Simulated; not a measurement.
# Density-of-states calculation of Be₂Zn₅CdHg₄Te₁₂ (part 1 of 2)

The run: density-of-states calculation of Be₂Zn₅CdHg₄Te₁₂ (P1, 24 atoms in the cell). Method and program: DFT PBE, scalar-relativistic, plane waves, PAW, no spin polarisation.

The structure was built on a prototype by a generator; it need not be a known phase. It belongs to a series of runs on one base structure; here: elements placed on the zinc blende lattice with unlike neighbours, relaxed. Figures and captions count atoms from 1; the log counts them from 0 in places.

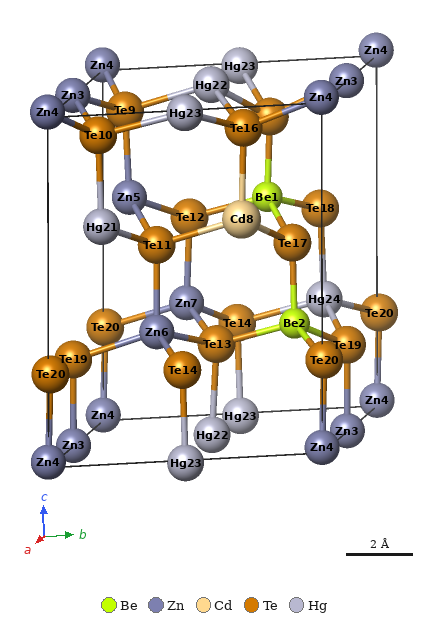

Figure 1. The input geometry (ball-and-stick view of the cell of the calculation, seen slightly off an axis; atoms are numbered from 1 in the order of the input).

Results in brief:

- outcome: converged
- space group (tolerance 0.01 Å): P1 (1)
- electrons treated: 356
- free energy: −164056.0862 eV
- Fermi energy: 7.470 eV
- gap on the k-point mesh: 0.46 eV
- pressure: 0.07 GPa
- largest force (length of the vector): 0.048 eV/Å
- hardware: 4 threads of Arm Neoverse V2, 24 GiB of memory available, shared host
- wall time: 6.2 min (CPU time 25 min)
- peak memory: 5.3 GiB

Remarks:

Spin–orbit coupling is left out, which matters for Hg.

Input file:
```yaml
crystal:
  lattice:
    - [-6.324133, -6.197033, 0.032765]
    - [-0.028194, 6.192461, 6.273456]
    - [-6.327382, 6.233047, -6.285849]
  atoms:
    - { symbol: Be, position: [0.3414501807, 0.6688750214, 0.6573857861] }
    - { symbol: Be, position: [0.6600984189, 0.8311061735, 0.3318487639] }
    - { symbol: Zn, position: [0.50135527, 0.9911225996, 0.9968283749] }
    - { symbol: Zn, position: [0.9975462909, 0.9985501321, 0.0157146806] }
    - { symbol: Zn, position: [0.3332669904, 0.1634413408, 0.6758652669] }
    - { symbol: Zn, position: [0.6620538366, 0.3282525003, 0.3290301328] }
    - { symbol: Zn, position: [0.1699960399, 0.3385109563, 0.3452924496] }
    - { symbol: Cd, position: [0.8332779731, 0.6733753166, 0.6591338578] }
    - { symbol: Te, position: [0.3222943964, 0.1460857562, 0.9230468298] }
    - { symbol: Te, position: [0.8289812419, 0.1495529356, 0.9203136039] }
    - { symbol: Te, position: [0.6491112937, 0.3259733495, 0.5755233754] }
    - { symbol: Te, position: [0.190911284, 0.3543347911, 0.5911081651] }
    - { symbol: Te, position: [0.5043675184, 0.5147823689, 0.2647748906] }
    - { symbol: Te, position: [0.9950010716, 0.4882461984, 0.2579158216] }
    - { symbol: Te, position: [0.3458775228, 0.6796054837, 0.8864577829] }
    - { symbol: Te, position: [0.8364203961, 0.6821772123, 0.9201951593] }
    - { symbol: Te, position: [0.6371051646, 0.8193662801, 0.5596479314] }
    - { symbol: Te, position: [0.1899655897, 0.8314115467, 0.5964598722] }
    - { symbol: Te, position: [0.5197870128, 0.9944701757, 0.2447372444] }
    - { symbol: Te, position: [0.9754583503, 0.0024898826, 0.2631455333] }
    - { symbol: Hg, position: [0.8336254333, 0.1620329332, 0.6596082451] }
    - { symbol: Hg, position: [0.4895154679, 0.4945953975, 0.0047357624] }
    - { symbol: Hg, position: [0.0077572959, 0.5018230945, 0.9937400576] }
    - { symbol: Hg, position: [0.1721618776, 0.8414664816, 0.3352373895] }
basis:
  ecutwfc: 420
kpoints:
  mp_grid: { grid: [5, 5, 3] }
hamiltonian:
  xc: pbe
scf:
  occupations: { method: gaussian, width: 0.02 }
  n_extra_bands: 12
output:
  forces: true
  stress: true
  eigenvalues: true
  populations: true
  dos:
    method: { smearing: { sigma: 0.1, scheme: gaussian } }
    projected: true
    de: 0.02
  write_density: true
  write_potential: true
  elf: true
  volumetric_format: npy
```

Launch command:
```bash
dft run input.yaml --threads 4 --pin off --max-ram 9216MiB --backend cpu --events-out ev --progress --plain --runs-dir out
```

The program's output:
```
scf.n_extra_bands = 12 over 178 filled bands (N_el = 356.0): the run solves 190 bands
Engine: dft, aarch64-unknown-linux-gnu
Pseudopotentials: kind: paw
Pseudopotential: Be, paw, valence charge 2, recommended cutoff 420 eV (normal), Be.paw
Pseudopotential: Zn, paw, valence charge 12, recommended cutoff 420 eV (normal), Zn.paw
Pseudopotential: Cd, paw, valence charge 20, recommended cutoff 420 eV (normal), Cd.paw
Pseudopotential: Te, paw, valence charge 16, recommended cutoff 420 eV (normal), Te.paw
Pseudopotential: Hg, paw, valence charge 20, recommended cutoff 420 eV (normal), Hg.paw
Functional definition: PBE
  parameter kappa = 0.804
  parameter beta = 0.06672455060314922
  exchange = pbe_x(kappa = kappa, mu = beta*pi^2/3)
  correlation = pbe_c(beta = beta)
Crystal: 24 atoms, lattice volume = 741.822 Å³
Basis set: ecut = 420 eV, 14515 PW (Γ), exchange–correlation on 120×120×150 points (8 copies of the dense FFT grid, shifted against one another)
Bands: 190, of which v1, the nominal top of the filled ones, is band 178 counted from 1 (177 counted from 0)
Symmetry: 1 space group operations
Space group: P1 (ITA 1), of the structure as read, at distance tolerance 9.1e-5 Å
k-points: 38 of 75 (time reversal used)
Non-local potential: Be, projectors of the file, l = 0: 2, l = 1: 2, l = 2: 1
Non-local potential: Zn, projectors of the file, l = 0: 2, l = 1: 2, l = 2: 3, l = 3: 1
Non-local potential: Cd, projectors of the file, l = 0: 3, l = 1: 2, l = 2: 2, l = 3: 1
Non-local potential: Te, projectors of the file, l = 0: 2, l = 1: 2, l = 2: 2, l = 3: 2
Non-local potential: Hg, projectors of the file, l = 0: 3, l = 1: 2, l = 2: 2, l = 3: 1
PAW form: soft (Blöchl's): semilocal exchange-correlation on the pseudo side does not see the compensation charge
PAW one-centre angular grid: Be, 110 points (default); XC on 64 Gauss nodes
PAW one-centre angular grid: Zn, 590 points (default); XC on 64 Gauss nodes
PAW one-centre angular grid: Cd, 590 points (default); XC on 64 Gauss nodes
PAW one-centre angular grid: Te, 590 points (default); XC on 64 Gauss nodes
PAW one-centre angular grid: Hg, 590 points (default); XC on 64 Gauss nodes
Initial density: superposition of atomic densities (neutral atoms: chi_scale 0, normalization atom), corrected by the library's trained network
Initial wavefunctions: pseudopotential atomic-orbital guess
Functional: x = pbe(κ = 0.804, μ = 0.2195149727645171), c = pbe(β = 0.06672455060314922)
SCF iter   1: F=—  HF=-164056.088370 eV  |F-HF|=—  |Δ(HF+E_count)|=         —  Δρ=1.07e-3  dr2=2.22e-2  ethr=1.77e-3  ⟨swp⟩=6.1  Hψ=29718  notcnv=0
preconditioner: auto → Resta (q_TF=auto, 2.414 Å⁻¹)  ε∞=6.4  [insulator: Δε(μ)=0.456 eV  Ē_g=8.237 eV  σ=0.020 eV  W_gap=1.00  n_scr=170 (ndim 8)  ℏωp=19.1 eV  f_vac=0.131  D(μ)=0.00/eV (n_scr^D=0)  ε∞_Penn≈6.4]
SCF iter   2: F=—  HF=-164056.086463 eV  |F-HF|=—  |Δ(HF+E_count)|=   1.91e-3  Δρ=6.51e-4  dr2=8.53e-3  ethr=6.23e-6  ⟨swp⟩=2.1  Hψ=13026  notcnv=0  defer=176
SCF iter   3: F=—  HF=-164056.086324 eV  |F-HF|=—  |Δ(HF+E_count)|=   1.39e-4  Δρ=3.47e-4  dr2=9.24e-4  ethr=2.40e-6  ⟨swp⟩=2.0  Hψ=11028  notcnv=0  defer=176
SCF iter   4: F=—  HF=-164056.086088 eV  |F-HF|=—  |Δ(HF+E_count)|=   2.36e-4  Δρ=1.53e-4  dr2=3.06e-4  ethr=2.60e-7  ⟨swp⟩=2.0  Hψ=10111  notcnv=0  defer=176
SCF iter   5: F=—  HF=-164056.086118 eV  |F-HF|=—  |Δ(HF+E_count)|=   3.05e-5  Δρ=8.66e-5  dr2=9.69e-5  ethr=8.59e-8  ⟨swp⟩=2.0  Hψ=10122  notcnv=0  defer=176
SCF iter   6: F=—  HF=-164056.086195 eV  |F-HF|=—  |Δ(HF+E_count)|=   7.69e-5  Δρ=2.41e-5  dr2=9.92e-6  ethr=2.72e-8  ⟨swp⟩=2.0  Hψ=10758  notcnv=0  defer=176
SCF iter   7: F=—  HF=-164056.086209 eV  |F-HF|=—  |Δ(HF+E_count)|=   1.40e-5  Δρ=9.90e-6  dr2=1.05e-6  ethr=2.79e-9  ⟨swp⟩=2.0  Hψ=10758  notcnv=0  defer=176
SCF iter   8: F=—  HF=-164056.086211 eV  |F-HF|=—  |Δ(HF+E_count)|=   1.90e-6  Δρ=7.75e-6  dr2=3.09e-7  ethr=2.95e-10  ⟨swp⟩=2.0  Hψ=10758  notcnv=0  defer=176
SCF iter   9: F=-164056.086211 eV  HF=-164056.086211 eV  |F-HF|=1.42e-8  |Δ(HF+E_count)|=   6.42e-8  Δρ=2.50e-6  dr2=4.90e-8  ethr=2.81e-11  ⟨swp⟩=14.0  Hψ=62901  notcnv=0
SCF 1 converged in 9 iterations: F = -164056.086211 eV  dr2 = 4.90e-8
  greatest PAW one-centre occupation: 1.000 electrons in one spin orbital (limit 2), on the Hg atom at site 21 (counted from 0), in its partial waves of l = 0
SCF converged after 9 iterations
Free energy (F): -164056.086211 eV
Harris-Foulkes:  -164056.086211 eV  (|F-HF|=1.42e-8)
Internal energy: -164056.086211 eV  (E = F + TS)
E sigma→0 (E₀):  -164056.086211 eV
Fermi energy:    7.470321 eV
--- Per-component energies (eV) ---
  E_band       = -5931.006638
  E_kinetic    = 5767.999058
  E_local      = -45298.830318  (includes V_loc(G=0)·N_el)
  E_nonlocal   = -319.488368
  E_hartree    = 22794.320820
  E_xc         = -3266.187360
  E_vxc        = -2809.791857  (∫ρ·V_xc dr)
  E_paw        = -109072.089318  (= ΣΔE_a)
  E_vpaw       = -8859.539391  (= ΣTr[D̂ρ^β])
  E_aug_tail   = -0.000445  (compensation charges beyond the density's cutoff)
  E_ewald      = -34661.810280
  E_smearing   = -0.000000  (= −TS)
  E_closure    = 0.000000  (closes the sum)
  Σ components = -164056.086211   (vs F -164056.086211, Δ=0.00e0)
--- Forces (eV/Å), atoms counted from 1 ---
  atom   1  Be     0.00011461     0.02367161     0.00147709
  atom   2  Be     0.01071108     0.01745620    -0.00336487
  atom   3  Zn    -0.01974986     0.00154687    -0.00515706
  atom   4  Zn     0.00020265    -0.00837069    -0.01067190
  atom   5  Zn     0.00441170    -0.02430558    -0.01268268
  atom   6  Zn    -0.01444092    -0.01679896    -0.01515583
  atom   7  Zn     0.01545313     0.00473334    -0.00662238
  atom   8  Cd    -0.03016047    -0.00330575    -0.03239659
  atom   9  Te    -0.00346642     0.03025063     0.01319199
  atom  10  Te     0.01636318     0.01674267    -0.00333442
  atom  11  Te     0.01307064     0.00166162    -0.00123320
  atom  12  Te     0.00694228     0.02385724     0.02024105
  atom  13  Te    -0.00824064     0.00478355     0.01249997
  atom  14  Te     0.02446197    -0.02410632    -0.00191264
  atom  15  Te     0.01235315     0.01583348     0.03466816
  atom  16  Te    -0.01699130    -0.00359427     0.04171093
  atom  17  Te     0.02860940     0.00417643    -0.01040142
  atom  18  Te    -0.01275985     0.02571207     0.02205707
  atom  19  Te     0.03319719     0.00134884     0.03454312
  atom  20  Te     0.01085526    -0.04219961    -0.01077274
  atom  21  Hg    -0.02476089    -0.01935322     0.00130743
  atom  22  Hg    -0.02210839    -0.01594687    -0.03144020
  atom  23  Hg    -0.02499564    -0.01181456    -0.02443257
  atom  24  Hg     0.00093249    -0.00198136    -0.01211821
  max |Σ_I F_I| component: 4.36e-6 eV/Å
--- Stress (GPa, compression-positive) ---
       -0.032847       0.139894       0.152828
        0.139894       0.264820       0.159892
        0.152828       0.159892      -0.025896
  P = ⅓ Tr σ = 0.0687 GPa (0.687 kbar)
--- Band table (eV; the first three rows and the last of 38) ---
  k-point 0: bands = ["-107.3451", "-107.3213", "-107.3181", "-107.3055", "-95.0766", "-56.1477", "-56.1415", "-56.1264", "-55.8064", "-55.8029", "-55.7986", "-55.7840", "-55.7816", "-55.7812", "-55.7750", "-55.7721", "-55.7697", "-55.7662", "-55.7638", "-55.7601", "-29.2019", "-29.1919", "-29.1911", "-29.1870", "-29.1807", "-29.1782", "-29.1762", "-29.1744", "-29.1729", "-29.1718", "-29.1705", "-29.1675", "-29.1650", "-29.1633", "-29.1630", "-29.1624", "-29.1587", "-29.1569", "-29.1557", "-29.1537",
      "-29.1509", "-29.1472", "-29.1457", "-29.1422", "-29.1404", "-29.1343", "-29.1313", "-29.1289", "-29.1232", "-29.1219", "-29.1207", "-29.1149", "-29.1141", "-29.1103", "-29.1102", "-29.1067", "-29.1003", "-29.0945", "-29.0929", "-29.0912", "-29.0899", "-29.0844", "-29.0823", "-29.0820", "-29.0816", "-29.0780", "-29.0758", "-29.0720", "-29.0662", "-29.0625", "-29.0616", "-29.0565", "-29.0482", "-29.0402", "-29.0382", "-29.0280", "-29.0221", "-29.0147", "-29.0057", "-29.0023",
      "-4.4355", "-3.9565", "-3.9086", "-3.7016", "-3.6507", "-3.6378", "-3.6303", "-3.6076", "-3.5936", "-3.4530", "-3.4333", "-3.4269", "-1.0128", "-0.9964", "-0.9935", "-0.9921", "-0.9758", "0.3080", "0.3103", "0.3306", "0.3409", "0.3449", "0.3527", "0.3669", "0.3750", "0.3845", "0.3860", "0.3927", "0.4000", "0.4042", "0.4126", "0.4218", "0.4296", "0.4364", "0.4399", "0.4550", "0.4649", "0.4694", "0.4809", "0.4879",
      "0.4911", "0.5075", "0.5431", "0.5447", "0.5623", "0.6329", "0.6397", "0.6572", "0.6750", "0.6853", "0.6940", "0.7063", "0.7232", "0.7317", "0.7472", "0.7520", "0.7685", "0.7983", "0.8109", "0.8691", "0.8825", "0.9183", "2.1253", "2.1949", "2.2472", "2.2530", "2.3927", "2.4467", "2.5000", "2.6007", "2.7583", "3.1614", "3.2683", "4.7472", "4.9031", "4.9103", "4.9669", "4.9877", "5.1301", "5.2028",
      "5.2408", "5.2630", "5.3685", "5.3877", "5.4163", "5.6803", "5.7428", "5.8832", "5.9705", "6.0503", "6.1245", "6.3874", "6.5751", "6.5795", "6.6990", "7.0736", "7.1199", "7.2385", "7.7021", "8.5053", "8.5724", "8.7783", "9.0599", "9.2292", "9.4284", "9.5035", "9.6350", "9.6579", "9.7252", "9.8073"]
```
